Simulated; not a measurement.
## Electronic structure of MoS in real space

The calculation's input:

```
crystal:
  lattice:
    - [0.0, 2.586408707, 2.5864087069]
    - [5.1568827798, 2.586408707, 2.5864087069]
    - [5.1568827798, 5.1728174138, -1.0e-10]
  atoms:
    - { symbol: Mo, position: [0.5, 0.5, 0.0], spin: 2.28 }
    - { symbol: S, position: [0.0, 0.0, 0.0] }
    - { symbol: Mo, position: [0.5, 0.5, 0.5], spin: -2.28 }
    - { symbol: S, position: [0.0, 0.0, 0.5] }
basis:
  ecutwfc: 500
  ecutrho_ratio: 4
kpoints:
  mp_grid: { grid: [12, 12, 6] }
hamiltonian:
  xc: r2scan
scf:
  occupations: { method: gaussian, width: 0.05 }
output:
  forces: true
  stress: true
  eigenvalues: true
  populations: true
  write_density: true
  write_potential: true
  elf: true
  volumetric_format: npy
magnetization:
  spin_polarized: true
relax:
  f_tol: 0.01
  max_steps: 40
  cell: { stress_tol: 0.1, fix: [volume] }
```

Command:

```sh
dft run input.yaml --threads 2 --pin off --max-ram 2662MiB --backend cpu --events-out ev --progress --plain --runs-dir out
```

Below, planes, directions and counts refer to the cell of the magnetic structure (a = 3.66 Å, b = 3.66 Å, c = 5.15 Å, α = 90.00°, β = 90.00°, γ = 90.00°).

Space group I4/mmm; started from the rocksalt prototype, which need not be the ambient phase; changed on purpose from its base cell (volume × 1.040); computed pressure about −3 GPa in this cell; spin-polarised.

Level of theory: DFT r2SCAN, scalar-relativistic, plane waves, PAW.

Core electrons are frozen (PAW), and the valence fields are smoothed inside the atomic spheres.

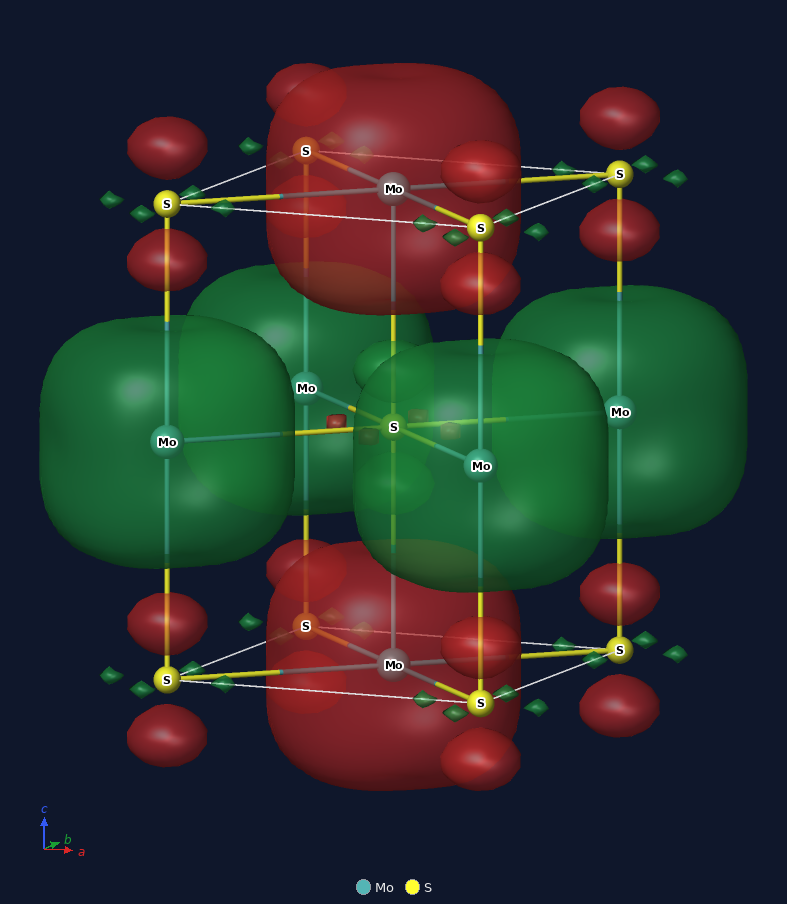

Figure 1. Isosurfaces of the spin density (up minus down) at +0.04 (green) and −0.04 e/Å³ (red), seen slightly off an axis. Sticks mark near contacts.

Which atoms carry the moments, and with what signs?

Answer. The largest spin moments sit on Mo: +2.2 μB and −2.2 μB in one cell of 4 atoms: antiferromagnetic in this solution, which needn't be the ground state, with some nearest magnetic neighbours parallel and some opposed. The cell of the calculation (4 atoms) carries 0.0 μB of net spin moment.

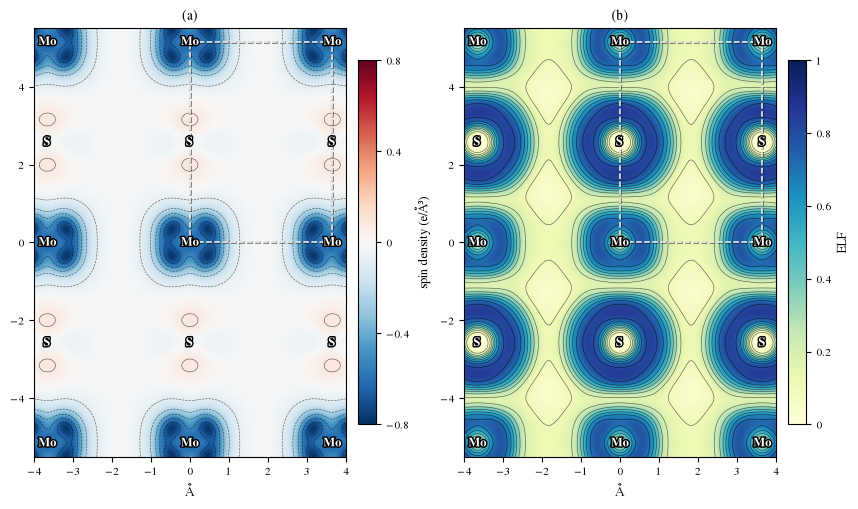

Figure 2. (a) magnetisation density (up minus down); (b) electron localisation function on the (100) plane of the cell of the magnetic structure.

Interpret the plot.

Answer. Atoms in the plane: Mo and S. Mo–S (2.58 Å): the ELF peaks at about 0.85 in the valence shell of S, 0.8 Å from its nucleus, and is about 0.35 at the midpoint. The features right at Mo lie inside the PAW spheres, where the map follows smoothed inner orbitals and isn't to be read closely.

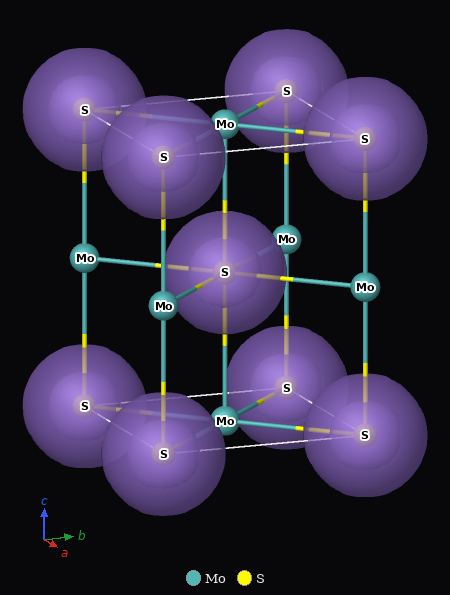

Figure 3. Isosurface of the electron localisation function at 0.75 (purple), seen slightly off an axis. Core shells and regions of very low density are left out. Sticks mark near contacts.

Where are the electrons localised?

Answer. At this value the surface marks out two regions wrapped around S (the valence shell of each), counted in one cell of 4 atoms. Any copies at cell faces, edges or corners count once.

Does the calculation make it a metal, or give it a gap?

Answer. It has no gap at the Fermi level in this calculation; for some compounds with open d or f shells that is a failure of the functional, or of the magnetic order tried, and not a property.

Time and hardware: the r2SCAN fixed-volume relaxation behind this (4 atoms in its input) took 75 s of wall time on 2 threads of Arm Neoverse V2, with a peak memory of 0.95 GiB. The host was shared, and the program was a development build.
